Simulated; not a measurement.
## Electronic structure of Ti3Se in real space

The calculation's input:

```
crystal:
  lattice:
    - [4.5139565045, -2.4487104586, 0.0]
    - [4.5139565045, 2.4487104586, 0.0]
    - [-1.7749335032, 0.0, 4.5746055564]
  atoms:
    - { symbol: Ti, position: [0.0, 0.0, 0.5] }
    - { symbol: Ti, position: [0.5, 0.0, 0.0] }
    - { symbol: Ti, position: [0.0, 0.5, 0.0] }
    - { symbol: Se, position: [0.0, 0.0, 0.0] }
basis:
  ecutwfc: 420
kpoints:
  mp_grid: { grid: [12, 12, 10] }
hamiltonian:
  xc: pbe
scf:
  occupations: { method: gaussian, width: 0.1 }
output:
  forces: true
  stress: true
  eigenvalues: true
  write_density: true
  write_potential: true
  elf: true
  volumetric_format: npy
relax:
  adjacent_minimum: "off"
  f_tol: 0.01
  max_steps: 80
  cell: { stress_tol: 0.05 }
```

Launched as:

```sh
dft run input.yaml --threads 1 --pin off --max-ram 2560MiB --backend cpu --events-out ev --progress --plain --runs-dir out
```

Below, planes, directions and counts refer to the conventional cell (a = 9.20 Å, b = 4.76 Å, c = 4.89 Å, α = 90.00°, β = 110.56°, γ = 90.00°).

The fields are those of the relaxed geometry.

Space group C2/m; a structure generated by program, which may or may not match a known phase; computed without spin polarisation.

All numbers below come from DFT PBE, scalar-relativistic, plane waves, PAW.

In a PAW calculation such maps are meaningful between the atoms, not at the nuclei.

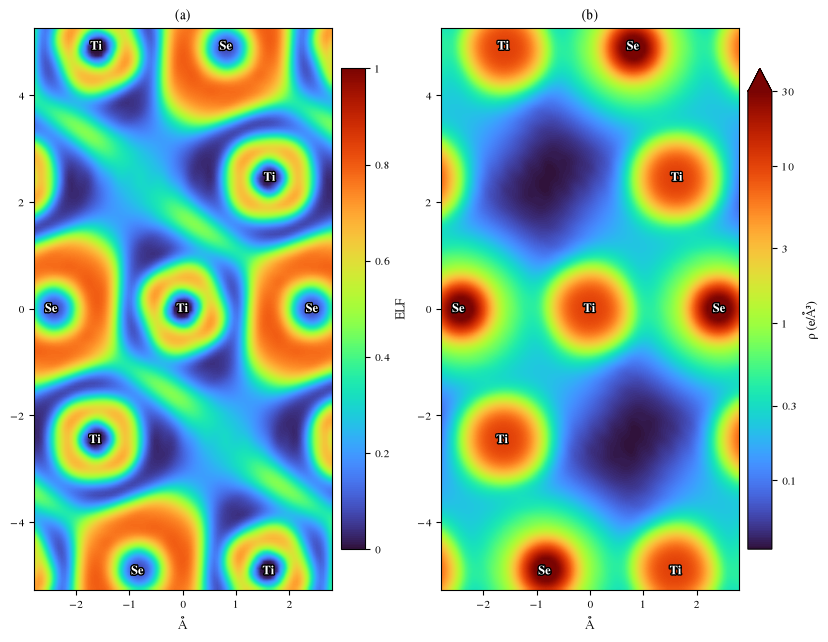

Figure 1. (a) electron localisation function; (b) valence charge density (pseudo) on the (11̄0) plane of the conventional cell.

Describe what can be read from this map.

Answer.
- The plane passes through Ti and Se nuclei.
- Ti–Se (2.44 Å): ρ is about 0.44 e/Å³ halfway; the ELF is about 0.40 at the midpoint.
- Ti–Se (2.59 Å): ρ is about 0.34 e/Å³ halfway; the ELF is about 0.35 at the midpoint.
- Between the atoms the lowest density in this plane is 0.04 e/Å³.
- The features right at Ti lie inside the PAW spheres, where the map follows smoothed inner orbitals and isn't to be read closely.

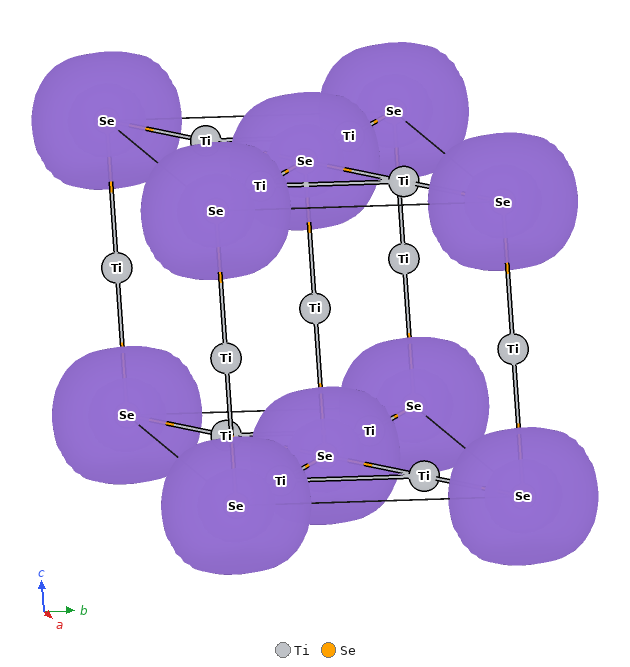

Figure 2. Isosurface of the ELF at 0.7 (purple), seen slightly off an axis. Core shells and regions of very low density are left out. Sticks mark near contacts.

Where are the electrons localised?

Answer. The surface consists of two regions wrapped around Se (the valence shell of each), counted in one cell of 8 atoms. Regions shared between cells count once. Along the contacts the grid gives the following. Ti–Ti (2.38 Å): the ELF is about 0.25 at the midpoint: no shared electron pair shows on this line.

Does the calculation give a band gap?

Answer. It has no gap at the Fermi level in this calculation; for some compounds with open d or f shells that is a failure of the functional, or of the magnetic order tried, and not a property.

Time and hardware: the PBE cell relaxation behind this (4 atoms in its input) took 11 min of wall time on one thread of Intel Xeon Platinum 8259CL (Skylake/Cascade Lake), with a peak memory of 1.2 GiB. The host was shared, so the time is rough. The program was a development build.
